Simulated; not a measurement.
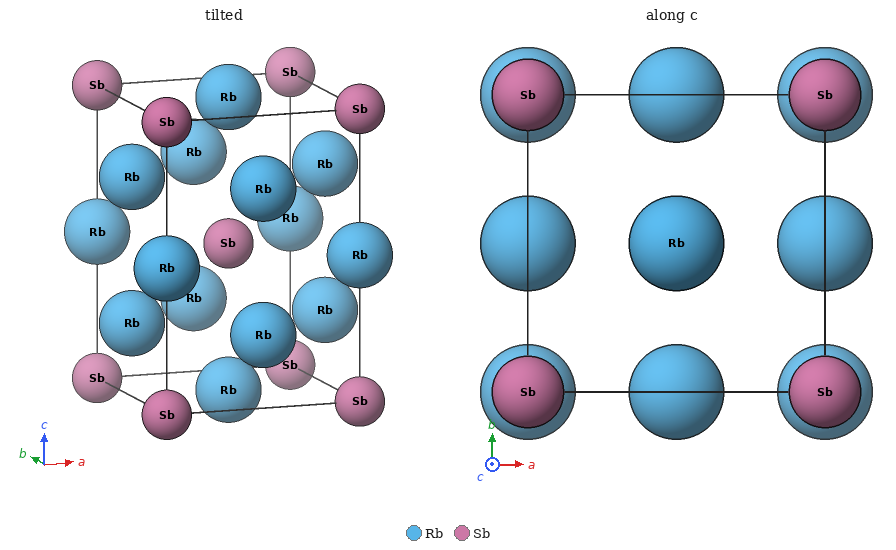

View slightly off an axis and along the c axis, drawn as a spheres-only model. Thin lines show the conventional unit cell, with boundary atoms drawn in all their periodic places.

Rb₃Sb, space group I4/mmm (No. 139), a = 6.248 Å, b = 6.248 Å, c = 9.077 Å, α = 90.00°, β = 90.00°, γ = 90.00°. Origin of the cell: a structure type filled with these elements by a generator (whether the compound takes this form wasn't checked). The cell was then strained or its atoms displaced on purpose. It went into a calculation with the program.

This one geometry was computed with an electronic-structure code (DFT, plane waves, PAW) at three levels of theory: HSE06, PBE and r2SCAN. It was relaxed with r2SCAN and then strained.

How does the band gap change with the level of theory?

PBE: a gap of 0.43 eV, indirect; r2SCAN: a gap of 0.94 eV, indirect; HSE06: a gap of 0.99 eV, indirect.

Collect the results in a table.

| level | cutoff (eV) | k-mesh of the run's cell | gap (eV) | pressure (GPa) |
| --- | --- | --- | --- | --- |
| HSE06 | 420 | 4×4×4 | 0.99 | -0.1 |
| PBE | 420 | 6×6×6 | 0.43 | 0.2 |
| r2SCAN | 500 | 6×6×6 | 0.94 | -0.3 |

Gaps are taken on the k-mesh or band path of each run.

Wall times with 4 atoms in the input: PBE single point, 3.2 s; r2SCAN single point, 6.1 s; HSE06 single point, 86 s. They ran on 4 threads of Arm Neoverse V1. The times give a sense of scale, and aren't a controlled comparison. The hosts were shared with other jobs. The program was a development build.
